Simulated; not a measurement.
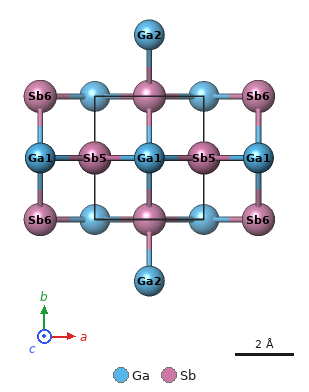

Starting structure of crystalline GaSb (a generated structure, set up in Pmmm) (coarse preliminary run). The picture is a ball-and-stick view of the cell of the calculation, seen along the c axis.

Computed with DFT PBE, scalar-relativistic, plane waves, PAW.

Input file:
```yaml
crystal:
  lattice:
    - [3.80883189, 0.0, 0.0]
    - [0.0, 4.29929008, 0.0]
    - [0.0, 0.0, 9.93357376]
  atoms:
    - { symbol: Ga, position: [0.5, 0.5, 0.17804846] }
    - { symbol: Ga, position: [0.5, 0.5, 0.82195154] }
    - { symbol: Ga, position: [0.0, 0.0, 0.5] }
    - { symbol: Sb, position: [0.5, 0.0, 0.32195154] }
    - { symbol: Sb, position: [0.0, 0.5, 0.0] }
    - { symbol: Sb, position: [0.5, 0.0, 0.67804846] }
basis:
  ecutwfc: 420
kpoints:
  mp_grid: { grid: [4, 4, 2] }
hamiltonian:
  xc: pbe
scf:
  occupations: { method: gaussian, width: 0.1 }
  lower_state_search: "off"
output:
  forces: true
  stress: true
  eigenvalues: true
relax:
  adjacent_minimum: "off"
  f_tol: 0.04
  max_steps: 70
  cell: { stress_tol: 0.4 }
```

Launched with:
```bash
dft run input.yaml --threads 1 --pin off --max-ram 2560MiB --backend cpu --events-out ev --progress --plain --runs-dir out
```

Predict the outcome.

Answer. After 4 accepted moves (5 points after the start) the energy has fallen by 157 meV per atom. Largest force component: 0.22 eV/Å at the start, 0.0088 eV/Å at the end. Pressure: 9.27 GPa at the start and 0.03 GPa at the end. The SCF was repeated once at an unchanged geometry on a basis and grid sized afresh for the cell, which shifted the energy by 1.2 meV per atom at most. The largest moves relative to the cell, 0.10 Å, are those of Ga1 and Ga2. Ga1 goes along −c. By element the largest moves are Ga 0.10 Å, Sb 0.04 Å. Cell: a 3.809 → 4.167 Å (+9.4 %), b 4.299 → 4.272 Å (−0.6 %), c 9.934 → 10.624 Å (+6.9 %). Volume +16.3 %. Near-neighbour distances that change, for instance: Ga3–Sb4 2.599 → 2.787 Å, Ga1–Sb5 2.599 → 2.748 Å, Ga1–Sb4 2.582 → 2.711 Å. Among the angles between lasting bonds that change: Sb6–Ga2–Sb6 112.8° → 104.0°, Ga2–Sb6–Ga2 112.8° → 104.0°, Sb5–Ga2–Sb5 94.2° → 98.6°. The space group stays Pmmm (No. 47). The run took 74 s on 1 thread of Arm Neoverse V1, with other jobs on the host, peak memory 0.48 GiB.

History of the run:

```json
{"step": "0", "E − E(0), meV/atom": "0.00", "largest force component, eV/Å": "0.2176", "pressure, GPa": "9.27", "volume, Å³/atom": "27.111", "note": ""}
{"step": "1", "E − E(0), meV/atom": "-127.57", "largest force component, eV/Å": "0.1809", "pressure, GPa": "2.99", "volume, Å³/atom": "29.891", "note": ""}
{"step": "2", "E − E(0), meV/atom": "-153.11", "largest force component, eV/Å": "0.2727", "pressure, GPa": "0.51", "volume, Å³/atom": "31.097", "note": ""}
{"step": "3", "E − E(0), meV/atom": "-155.21", "largest force component, eV/Å": "0.0671", "pressure, GPa": "0.03", "volume, Å³/atom": "31.465", "note": ""}
{"step": "4", "E − E(0), meV/atom": "-155.42", "largest force component, eV/Å": "0.0077", "pressure, GPa": "-0.02", "volume, Å³/atom": "31.520", "note": ""}
{"step": "5", "E − E(0), meV/atom": "-156.59", "largest force component, eV/Å": "0.0088", "pressure, GPa": "0.03", "volume, Å³/atom": "31.520", "note": "same geometry, new basis"}
```

Final geometry:

```
Ga Sb
1.0
     4.16678    0.00000    0.00000
     0.00000    4.27236    0.00000
     0.00000    0.00000   10.62357
Ga Sb
3 3
Direct
  0.50000 0.50000 0.16863
  0.50000 0.50000 0.83137
  0.00000 0.00000 0.50000
  0.50000 0.00000 0.32571
  0.00000 0.50000 0.00000
  0.50000 0.00000 0.67429
```

After the run, drawn alike:

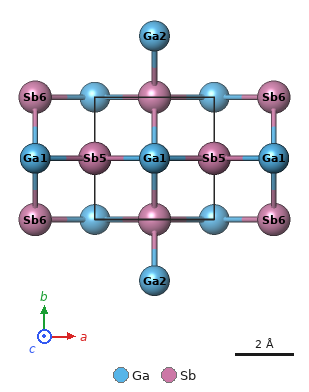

Limits of the set-up: the k-point mesh may be coarse for a cell with partly filled bands.
